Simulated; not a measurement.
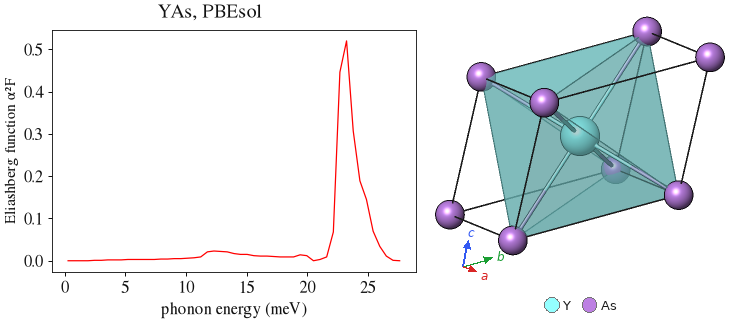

Plotted: Eliashberg function α²F against phonon energy for YAs, space group Fm-3m (No. 225) (cell built by us, not taken from a database). The cell is drawn beside the plot.

Cell as given: a = 4.065 Å, b = 4.065 Å, c = 4.065 Å, α = 60.00°, β = 60.00°, γ = 60.00°; 2 atoms.

Computed with an electronic-structure code: plane-wave density functional theory, PAW datasets, Methfessel-Paxton smearing 0.2 eV: Eliashberg function alpha2F from a displaced supercell, averaged over each step of the axis. Level: PBEsol, no spin polarisation.

```
    setting      value
    PAW set     soft_2
wave cutoff     420 eV
     k mesh   10×10×10
  supercell  (2, 2, 2)
  fine mesh   20×20×20
```

Where are the peaks of the Eliashberg function, and where does it end?

The strongest peak lies near 23.2 meV; the spectrum ends near 26.8 meV.

Keep in mind: not converged in the fine mesh; small supercell, couplings not converged in it.

The PBEsol phonon run behind this needed 14 s on 8 threads of AMD EPYC 9R45 (Zen 5), with a peak memory of 2.6 GiB. The host was shared, so the time is rough. The program was a development build.
